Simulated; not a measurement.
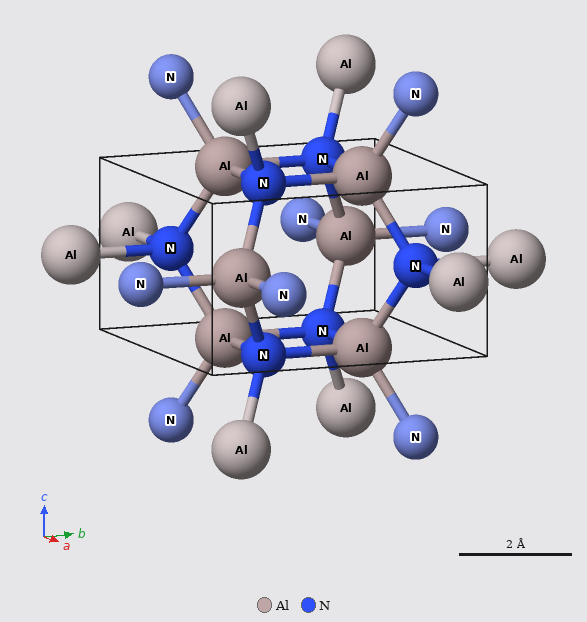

The structure as given in the input (ball-and-stick view of the cell of the calculation, seen slightly off an axis; neighbours outside the cell are drawn fainter).

## Geometry relaxation of AlN

AlN (8 atoms in the cell), computed with DFT PBE, scalar-relativistic, plane waves, PAW, no spin polarisation.

The structure was made by a generator, so it may or may not be a known phase.

## Input file
```yaml
crystal:
  lattice:
    - [5.3291138, 0.0, 0.0]
    - [0.0, 5.3291138, 0.0]
    - [0.0, 0.0, 3.1218369]
  atoms:
    - { symbol: Al, position: [0.676986, 0.676986, 0.0] }
    - { symbol: Al, position: [0.176986, 0.823014, 0.5] }
    - { symbol: Al, position: [0.823014, 0.176986, 0.5] }
    - { symbol: Al, position: [0.323014, 0.323014, 0.0] }
    - { symbol: "N", position: [0.815421, 0.815421, 0.5] }
    - { symbol: "N", position: [0.184579, 0.184579, 0.5] }
    - { symbol: "N", position: [0.684579, 0.315421, 0.0] }
    - { symbol: "N", position: [0.315421, 0.684579, 0.0] }
basis:
  ecutwfc: 420
kpoints:
  mp_grid: { grid: [4, 4, 8] }
hamiltonian:
  xc: pbe
scf:
  occupations: { method: fixed }
output:
  forces: true
  stress: true
  eigenvalues: true
  write_density: true
  write_potential: true
  elf: true
  volumetric_format: npy
relax:
  adjacent_minimum: "off"
  f_tol: 0.001
  max_steps: 60
  cell: { stress_tol: 0.01 }
```

Run on 4 threads of Arm Neoverse V2, 24 GiB of memory available, shared host.

Launch command:
```bash
dft run input.yaml --threads 4 --pin off --max-ram 8192MiB --backend cpu --events-out ev --progress --plain --runs-dir out
```

## What the program printed
```
Engine: dft, aarch64-unknown-linux-gnu
Pseudopotentials: kind: paw
Pseudopotential: Al, paw, valence charge 3, recommended cutoff 420 eV (normal), Al.paw
Pseudopotential: N, paw, valence charge 5, recommended cutoff 420 eV (normal), N.paw
Functional definition: PBE
  parameter kappa = 0.804
  parameter beta = 0.06672455060314922
  exchange = pbe_x(kappa = kappa, mu = beta*pi^2/3)
  correlation = pbe_c(beta = beta)
Crystal: 8 atoms, lattice volume = 88.658 Å³
Basis set: ecut = 420 eV, 1747 PW (Γ), exchange–correlation on 72×72×48 points (8 copies of the dense FFT grid, shifted against one another)
Bands: 24, of which v1, the nominal top of the filled ones, is band 16 counted from 1 (15 counted from 0)
Symmetry: 16 space group operations
Space group: P42/mnm (ITA 136), of the structure as read, at distance tolerance 4.5e-5 Å
k-points: 30 of 128
Non-local potential: Al, projectors of the file, l = 0: 2, l = 1: 2, l = 2: 1
Non-local potential: N, projectors of the file, l = 0: 2, l = 1: 2, l = 2: 1
PAW form: soft (Blöchl's): semilocal exchange-correlation on the pseudo side does not see the compensation charge
PAW one-centre angular grid: Al, 110 points (default); XC on 64 Gauss nodes
PAW one-centre angular grid: N, 110 points (default); XC on 64 Gauss nodes
Initial density: superposition of atomic densities (neutral atoms: chi_scale 0, normalization atom), corrected by the library's trained network
Initial wavefunctions: pseudopotential atomic-orbital guess
Functional: x = pbe(κ = 0.804, μ = 0.2195149727645171), c = pbe(β = 0.06672455060314922)
SCF iter   1: F=—  HF=-3696.767663 eV  |F-HF|=—  |Δ(HF+E_count)|=         —  Δρ=1.18e-3  dr2=7.05e-4  ethr=1.77e-3  ⟨swp⟩=4.6  Hψ=3158  notcnv=0  defer=164
preconditioner: auto → none  [insulator: Δε(μ)=3.739 eV  Ē_g=12.900 eV  n_scr=10 (ndim 8)  ℏωp=22.3 eV  f_vac=0.000  ε∞_Penn≈4.0]
SCF iter   2: F=—  HF=-3696.767941 eV  |F-HF|=—  |Δ(HF+E_count)|=   2.77e-4  Δρ=5.25e-4  dr2=1.06e-4  ethr=2.20e-6  ⟨swp⟩=2.0  Hψ=1477  notcnv=0  defer=180
SCF iter   3: F=—  HF=-3696.768097 eV  |F-HF|=—  |Δ(HF+E_count)|=   1.56e-4  Δρ=2.09e-4  dr2=2.49e-5  ethr=3.32e-7  ⟨swp⟩=2.1  Hψ=1014  notcnv=0  defer=178
SCF iter   4: F=—  HF=-3696.769331 eV  |F-HF|=—  |Δ(HF+E_count)|=   1.23e-3  Δρ=4.67e-5  dr2=1.27e-6  ethr=7.78e-8  ⟨swp⟩=2.0  Hψ=1106  notcnv=0  defer=118
iter 5 did not close the SCF: its close was put off for the readings that it lacked (scf_convergence_deferred on its scf_iter line)
SCF iter   5: F=-3696.769332 eV  HF=-3696.769332 eV  |F-HF|=1.94e-8  |Δ(HF+E_count)|=   4.81e-7  Δρ=9.22e-6  dr2=4.63e-8  ethr=3.98e-9  ⟨swp⟩=2.0  Hψ=1061  notcnv=0  defer=118
SCF iter   6: F=-3696.769332 eV  HF=-3696.769332 eV  |F-HF|=4.00e-9  |Δ(HF+E_count)|=   3.26e-8  Δρ=2.45e-6  dr2=2.17e-9  ethr=1.45e-10  ⟨swp⟩=11.5  Hψ=5336  notcnv=0
SCF 1 converged in 6 iterations: F = -3696.769332 eV  dr2 = 2.17e-9
  greatest PAW one-centre occupation: 0.787 electrons in one spin orbital (limit 2), on the N atom at site 7 (counted from 0), in its partial waves of l = 0
relax step   1: F+E_penalty+E_count = -3696.76933182 eV  Δ(F+E_penalty+E_count) = +0.000e0 eV  max|allowed force component| = 9.359e-4 eV/Å  Δτ_max = 0.0000 Å  P = +0.041 GPa  Ω = 88.658 Å³  (6 SCF iters, dr2 threshold 1.00e-7 eV, accepted)
Crystal: 8 atoms, lattice volume = 88.669 Å³
Initial density: handed on by an earlier stage of this run
Initial wavefunctions: those handed on with the density
iter 1 solved again at ethr=3.51e-9 eV; its pass at ethr=3.10e-3 eV (dr2=1.12e-6 eV) is discarded
SCF iter   1: F=—  HF=-3696.768087 eV  |F-HF|=—  |Δ(HF+E_count)|=         —  Δρ=3.56e-5  dr2=1.20e-6  ethr=3.51e-9  ⟨swp⟩=1.9  Hψ=2906  notcnv=0
preconditioner: auto → none  [insulator: Δε(μ)=3.739 eV  Ē_g=12.895 eV  n_scr=10 (ndim 8)  ℏωp=22.3 eV  f_vac=0.000  ε∞_Penn≈4.0]
SCF iter   2: F=—  HF=-3696.769303 eV  |F-HF|=—  |Δ(HF+E_count)|=   1.22e-3  Δρ=2.46e-5  dr2=4.20e-7  ethr=3.51e-9  ⟨swp⟩=2.0  Hψ=1106  notcnv=0
SCF iter   3: F=—  HF=-3696.769303 eV  |F-HF|=—  |Δ(HF+E_count)|=   1.15e-7  Δρ=7.95e-6  dr2=3.66e-8  ethr=1.31e-9  ⟨swp⟩=2.0  Hψ=980  notcnv=0
SCF iter   4: F=—  HF=-3696.769303 eV  |F-HF|=—  |Δ(HF+E_count)|=   4.31e-9  Δρ=4.99e-6  dr2=1.83e-8  ethr=1.14e-10  ⟨swp⟩=2.0  Hψ=1106  notcnv=0
SCF iter   5: F=-3696.769303 eV  HF=-3696.769303 eV  |F-HF|=7.95e-10  |Δ(HF+E_count)|=   3.87e-9  Δρ=1.69e-6  dr2=1.84e-9  ethr=1.32e-11  ⟨swp⟩=6.2  Hψ=4524  notcnv=0
SCF 2 converged in 5 iterations: F = -3696.769303 eV  dr2 = 1.84e-9
  greatest PAW one-centre occupation: 0.787 electrons in one spin orbital (limit 2), on the N atom at site 5 (counted from 0), in its partial waves of l = 0
relax step   2: F+E_penalty+E_count = -3696.76930314 eV  Δ(F+E_penalty+E_count) = +2.869e-5 eV  max|allowed force component| = 6.694e-4 eV/Å  Δτ_max = 0.0001 Å  P = +0.020 GPa  Ω = 88.669 Å³  energy of the carried Pulay correction = -3.082e-5 eV  (5 SCF iters, dr2 threshold 4.21e-9 eV, accepted)
Crystal: 8 atoms, lattice volume = 88.679 Å³
iter 1 solved again at ethr=3.37e-9 eV; its pass at ethr=3.10e-3 eV (dr2=1.08e-6 eV) is discarded
SCF iter   1: F=—  HF=-3696.768059 eV  |F-HF|=—  |Δ(HF+E_count)|=         —  Δρ=3.58e-5  dr2=1.19e-6  ethr=3.37e-9  ⟨swp⟩=2.1  Hψ=2962  notcnv=0
preconditioner: auto → none  [insulator: Δε(μ)=3.739 eV  Ē_g=12.894 eV  n_scr=10 (ndim 8)  ℏωp=22.3 eV  f_vac=0.000  ε∞_Penn≈4.0]
SCF iter   2: F=—  HF=-3696.769276 eV  |F-HF|=—  |Δ(HF+E_count)|=   1.22e-3  Δρ=2.23e-5  dr2=3.52e-7  ethr=3.37e-9  ⟨swp⟩=2.0  Hψ=1106  notcnv=0
SCF iter   3: F=—  HF=-3696.769275 eV  |F-HF|=—  |Δ(HF+E_count)|=   1.06e-7  Δρ=5.34e-6  dr2=1.60e-8  ethr=1.10e-9  ⟨swp⟩=2.0  Hψ=986  notcnv=0
SCF iter   4: F=-3696.769275 eV  HF=-3696.769275 eV  |F-HF|=3.63e-10  |Δ(HF+E_count)|=   2.91e-9  Δρ=9.46e-7  dr2=9.33e-10  ethr=4.94e-12  ⟨swp⟩=6.5  Hψ=4571  notcnv=0
SCF 3 converged in 4 iterations: F = -3696.769275 eV  dr2 = 9.33e-10
relax step   3: F+E_penalty+E_count = -3696.76927546 eV  Δ(F+E_penalty+E_count) = +2.768e-5 eV  max|allowed force component| = 5.470e-5 eV/Å  Δτ_max = 0.0001 Å  P = -0.000 GPa  Ω = 88.679 Å³  energy of the carried Pulay correction = -5.915e-5 eV  (4 SCF iters, dr2 threshold 1.58e-9 eV, accepted)
Initial wavefunctions: pseudopotential atomic-orbital guess (no wavefunctions were taken with the density)
iter 1 solved again at ethr=3.55e-8 eV; its pass at ethr=3.10e-3 eV (dr2=1.13e-5 eV) is discarded
SCF iter   1: F=—  HF=-3696.768170 eV  |F-HF|=—  |Δ(HF+E_count)|=         —  Δρ=1.41e-5  dr2=1.28e-7  ethr=3.55e-8  ⟨swp⟩=3.0  Hψ=5032  notcnv=0  defer=180
SCF iter   2: F=—  HF=-3696.769384 eV  |F-HF|=—  |Δ(HF+E_count)|=   1.21e-3  Δρ=1.22e-5  dr2=1.09e-7  ethr=4.01e-10  ⟨swp⟩=3.4  Hψ=1496  notcnv=0  defer=156
SCF iter   3: F=—  HF=-3696.769384 eV  |F-HF|=—  |Δ(HF+E_count)|=   2.38e-8  Δρ=5.72e-6  dr2=1.88e-8  ethr=3.41e-10  ⟨swp⟩=2.1  Hψ=1074  notcnv=0  defer=156
SCF iter   4: F=—  HF=-3696.769384 eV  |F-HF|=—  |Δ(HF+E_count)|=  8.39e-10  Δρ=3.66e-6  dr2=6.71e-9  ethr=5.89e-11  ⟨swp⟩=1.0  Hψ=626  notcnv=0  defer=156
SCF iter   5: F=—  HF=-3696.769384 eV  |F-HF|=—  |Δ(HF+E_count)|=   1.40e-9  Δρ=3.16e-7  dr2=7.02e-11  ethr=2.10e-11  ⟨swp⟩=2.2  Hψ=1055  notcnv=0  defer=156
SCF iter   6: F=—  HF=-3696.769384 eV  |F-HF|=—  |Δ(HF+E_count)|=  2.41e-11  Δρ=7.64e-8  dr2=4.60e-12  ethr=1.00e-12  ⟨swp⟩=1.0  Hψ=630  notcnv=0  defer=156
SCF iter   7: F=-3696.769384 eV  HF=-3696.769384 eV  |F-HF|=9.09e-13  |Δ(HF+E_count)|=  4.55e-13  Δρ=6.83e-8  dr2=2.74e-12  ethr=1.00e-12  ⟨swp⟩=10.5  Hψ=4017  notcnv=0
SCF 4 converged in 7 iterations: F = -3696.769384 eV  dr2 = 2.74e-12
relax step   4: F+E_penalty+E_count = -3696.76938360 eV  Δ(F+E_penalty+E_count) = -1.081e-4 eV  max|allowed force component| = 3.995e-5 eV/Å  Δτ_max = 0.0000 Å  P = +0.001 GPa  Ω = 88.679 Å³  stress off target by 1.39e-3 GPa  SCF on the basis re-selected at this cell (its energy is not comparable with the rows above)  (7 SCF iters)
```

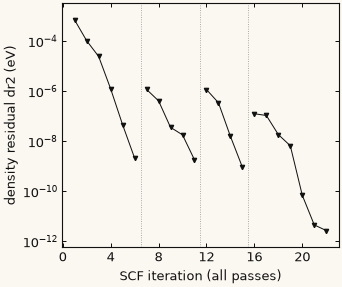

Convergence of the self-consistent field: density residual dr2 against the SCF iteration. The dotted lines part the SCF passes of the relaxation: geometry steps, rejected trials and re-solves on a re-selected basis. The passes take 6, 5, 4 and 7 iterations.

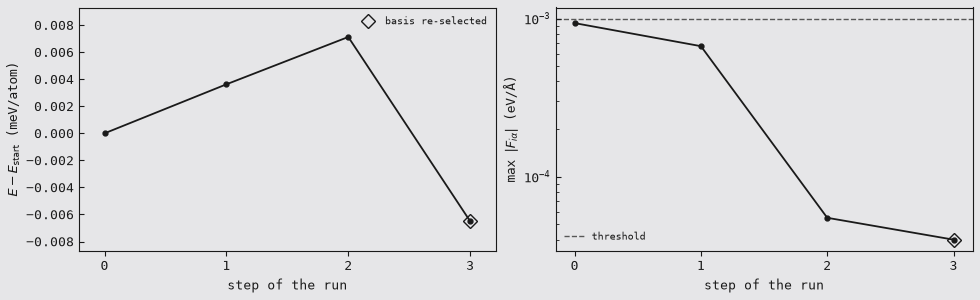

Progress of the relaxation, step by step (the first geometry is step 0 here and step 1 in the log). Over 2 geometry steps the energy rises by next to nothing (0.0 meV per atom). Largest force component: 0.00094 eV/Å at the start, under 0.0001 eV/Å at the end. The pressure goes from 0.04 to 0.00 GPa. The atoms keep their places (all moves are under 0.005 Å). The lattice vectors keep their values. The space group stays P4_2/mnm (No. 136). A last SCF at the same geometry on a re-selected plane-wave basis shifts the energy by next to nothing (0.0 meV per atom). (Atoms are counted from 1 in the order of the input.)

```
basis re-selected at this cell: Δ(F+E_penalty+E_count) = -1.081e-4 eV, ΔP = +0.002 GPa vs the last step (what re-selecting the basis moved, of the pressure what is left beyond the Pulay correction that the steps carried, after the strain that the cell walked since its last selection, with what the two solves' SCF thresholds leave and, on support functions, any second-order correction that the steps lacked; it is no measure of the basis error at this ecutwfc). This SCF's stress stands 1.39e-3 GPa from its target on what of the cell is left free (relax.cell.stress_tol is 1.00e-2 GPa) and its largest allowed force component is 3.99e-5 eV/Å (relax.f_tol is 1.00e-3 eV/Å): within both
SCF converged after 7 iterations
Free energy (F): -3696.769384 eV
Harris-Foulkes:  -3696.769384 eV  (|F-HF|=9.09e-13)
Internal energy: -3696.769384 eV  (E = F + TS)
E sigma→0 (E₀):  -3696.769384 eV
Fermi energy:    6.449350 eV
--- Per-component energies (eV) ---
  E_band       = 40.399253
  E_kinetic    = 634.406553
  E_local      = -960.702115  (includes V_loc(G=0)·N_el)
  E_nonlocal   = 221.035793
  E_hartree    = 334.263808
  E_xc         = -406.180614
  E_vxc        = -430.286088  (∫ρ·V_xc dr)
  E_paw        = -2380.173596  (= ΣΔE_a)
  E_vpaw       = -92.582936  (= ΣTr[D̂ρ^β])
  E_aug_tail   = 0.000396  (compensation charges beyond the density's cutoff)
  E_ewald      = -1139.419609
  E_smearing   = -0.000000  (= −TS)
  E_closure    = -0.000000  (closes the sum)
  Σ components = -3696.769384   (vs F -3696.769384, Δ=0.00e0)
--- Forces (eV/Å), atoms counted from 1 ---
  atom   1  Al    -0.00003995    -0.00003995     0.00000000
  atom   2  Al    -0.00003995     0.00003995     0.00000000
  atom   3  Al     0.00003995    -0.00003995     0.00000000
  atom   4  Al     0.00003995     0.00003995     0.00000000
  atom   5  N      0.00000465     0.00000465     0.00000000
  atom   6  N     -0.00000465    -0.00000465     0.00000000
  atom   7  N     -0.00000465     0.00000465     0.00000000
  atom   8  N      0.00000465    -0.00000465     0.00000000
  max |Σ_I F_I| component: 3.09e-18 eV/Å
--- Stress (GPa, compression-positive) ---
        0.001394       0.000000       0.000000
        0.000000       0.001394       0.000000
        0.000000       0.000000       0.000326
  P = ⅓ Tr σ = 0.0010 GPa (0.010 kbar)
--- Band table (eV; the first three rows and the last of 30) ---
  k-point 0: bands = ["-8.5242", "-6.5752", "-6.5752", "-6.3036", "0.5452", "1.6818", "2.7526", "2.7526", "3.7657", "4.4604", "5.6405", "5.6405", "5.9824", "6.3577", "6.3577", "6.4494", "10.1880", "12.4767", "12.9741", "13.4049", "13.4049", "15.3951", "16.9512", "17.5191"]
  k-point 1: bands = ["-8.3833", "-6.4865", "-6.4865", "-6.2810", "0.6898", "1.8570", "2.8800", "2.8800", "3.7003", "3.8732", "5.0957", "5.0957", "5.3117", "6.2947", "6.2947", "6.3353", "10.7746", "12.7628", "13.2788", "14.0442", "14.0442", "15.2883", "16.8534", "17.0790"]
  k-point 2: bands = ["-7.9851", "-6.2690", "-6.2577", "-6.2577", "1.0673", "2.3700", "2.8342", "3.1295", "3.1295", "3.2835", "4.1383", "4.1383", "4.2461", "5.9315", "6.0526", "6.0526", "11.6877", "12.5446", "14.4354", "14.9791", "15.1128", "15.2997", "15.2997", "15.8919"]
  k-point 29: bands = ["-6.6516", "-6.6516", "-6.0099", "-6.0099", "0.7705", "0.7705", "1.3637", "1.3637", "4.1729", "4.1729", "5.0696", "5.0696", "5.3055", "5.3055", "5.5114", "5.5114", "11.6638", "11.6638", "12.1155", "12.1155", "14.6868", "14.6868", "16.2240", "16.2240"]
--- Relaxed structure (3 steps of the walk, 3 accepted, 1 SCFs on fresh bases) ---
  F+E_penalty+E_count = -3696.76938360 eV   max|allowed force component| = 3.995e-5 eV/Å   (the final SCF, on the basis selected at the relaxed cell)
  cell:  # Å, volume = 88.6786 Å³
    - [5.329608809005306, 0.0, 0.0]
    - [0.0, 5.329608809005306, 0.0]
    - [0.0, 0.0, 3.1219658079382704]
  atoms:
    - { symbol: Al, position: [0.6769745632601534, 0.6769745632601534, 0.0] }
    - { symbol: Al, position: [0.17697456326015357, 0.8230254367398463, 0.49999999999999994] }
    - { symbol: Al, position: [0.8230254367398463, 0.17697456326015357, 0.49999999999999994] }
    - { symbol: Al, position: [0.32302543673984646, 0.32302543673984646, 0.0] }
    - { symbol: N, position: [0.8154223492040634, 0.8154223492040634, 0.49999999999999994] }
    - { symbol: N, position: [0.1845776507959365, 0.1845776507959365, 0.49999999999999994] }
    - { symbol: N, position: [0.6845776507959366, 0.3154223492040635, 0.0] }
    - { symbol: N, position: [0.3154223492040635, 0.6845776507959366, 0.0] }
```

## Trajectory as extended XYZ (Å, eV, eV/Å), 4 frames, from step=1 to step=4
```
8
Lattice="5.3291 0.0000 0.0000 0.0000 5.3291 0.0000 0.0000 0.0000 3.1218" Properties=species:S:1:pos:R:3:forces:R:3 step=1 energy=-3696.76933 pressure_GPa=0.04
Al    3.6077    3.6077    0.0000   -0.0009  -0.0009   0.0000
Al    0.9432    4.3859    1.5609   -0.0009   0.0009   0.0000
Al    4.3859    0.9432    1.5609    0.0009  -0.0009   0.0000
Al    1.7214    1.7214    0.0000    0.0009   0.0009   0.0000
N     4.3455    4.3455    1.5609    0.0001   0.0001   0.0000
N     0.9836    0.9836    1.5609   -0.0001  -0.0001   0.0000
N     3.6482    1.6809    0.0000   -0.0001   0.0001   0.0000
N     1.6809    3.6482    0.0000    0.0001  -0.0001   0.0000
8
Lattice="5.3294 0.0000 0.0000 0.0000 5.3294 0.0000 0.0000 0.0000 3.1219" Properties=species:S:1:pos:R:3:forces:R:3 step=2 energy=-3696.76930 pressure_GPa=0.02
Al    3.6079    3.6079    0.0000   -0.0002  -0.0002   0.0000
Al    0.9432    4.3862    1.5609   -0.0002   0.0002   0.0000
Al    4.3862    0.9432    1.5609    0.0002  -0.0002   0.0000
Al    1.7215    1.7215    0.0000    0.0002   0.0002   0.0000
N     4.3457    4.3457    1.5609    0.0007   0.0007   0.0000
N     0.9837    0.9837    1.5609   -0.0007  -0.0007   0.0000
N     3.6484    1.6810    0.0000   -0.0007   0.0007   0.0000
N     1.6810    3.6484    0.0000    0.0007  -0.0007   0.0000
8
Lattice="5.3296 0.0000 0.0000 0.0000 5.3296 0.0000 0.0000 0.0000 3.1220" Properties=species:S:1:pos:R:3:forces:R:3 step=3 energy=-3696.76928 pressure_GPa=-0.00
Al    3.6080    3.6080    0.0000   -0.0001  -0.0001   0.0000
Al    0.9432    4.3864    1.5610   -0.0001   0.0001   0.0000
Al    4.3864    0.9432    1.5610    0.0001  -0.0001   0.0000
Al    1.7216    1.7216    0.0000    0.0001   0.0001   0.0000
N     4.3459    4.3459    1.5610    0.0000   0.0000   0.0000
N     0.9837    0.9837    1.5610    0.0000   0.0000   0.0000
N     3.6485    1.6811    0.0000    0.0000   0.0000   0.0000
N     1.6811    3.6485    0.0000    0.0000   0.0000   0.0000
8
Lattice="5.3296 0.0000 0.0000 0.0000 5.3296 0.0000 0.0000 0.0000 3.1220" Properties=species:S:1:pos:R:3:forces:R:3 step=4 energy=-3696.76938 pressure_GPa=0.00
Al    3.6080    3.6080    0.0000    0.0000   0.0000   0.0000
Al    0.9432    4.3864    1.5610    0.0000   0.0000   0.0000
Al    4.3864    0.9432    1.5610    0.0000   0.0000   0.0000
Al    1.7216    1.7216    0.0000    0.0000   0.0000   0.0000
N     4.3459    4.3459    1.5610    0.0000   0.0000   0.0000
N     0.9837    0.9837    1.5610    0.0000   0.0000   0.0000
N     3.6485    1.6811    0.0000    0.0000   0.0000   0.0000
N     1.6811    3.6485    0.0000    0.0000   0.0000   0.0000
```

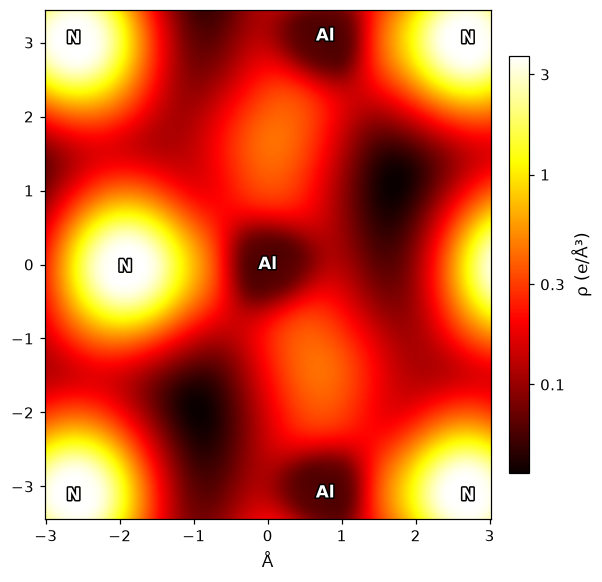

Valence charge density (pseudo) on the (101) plane of the conventional cell. The section cuts through Al and N sites. Al–N (1.93 Å): ρ is about 0.64 e/Å³ halfway. Away from the nuclei the density in this plane falls to 0.04 e/Å³ at its lowest. In a PAW calculation such maps are meaningful between the atoms, not at the nuclei.

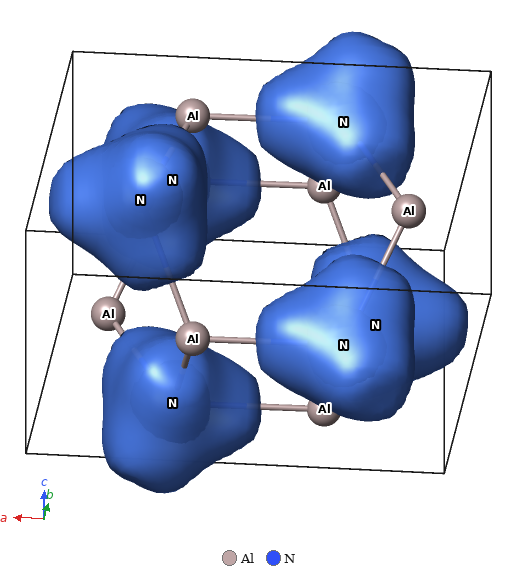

Isosurface of the electron localisation function at 0.75 (blue), seen at an oblique angle. Core shells and regions of very low density are left out. Sticks mark near contacts. The outline is the cell set on symmetry axes. Values along some short contacts: Al–N (1.93 Å): the ELF is about 0.85 at the midpoint.

## Key numbers

```csv
quantity,value
outcome,converged
space group (tolerance 0.01 Å),P4₂/mnm (136)
electrons treated,32
free energy,−3696.7694 eV
Fermi energy,6.449 eV
gap on the k-point mesh,3.74 eV
pressure,0.00 GPa
final volume,88.68 Å³
largest force (length of the vector) at the end,under 0.001 eV/Å
final cell,"a = 5.330 Å, b = 5.330 Å, c = 3.122 Å, α = 90.00°, β = 90.00°, γ = 90.00°"
wall time,4.5 s (CPU time 16 s)
peak memory,0.39 GiB
```
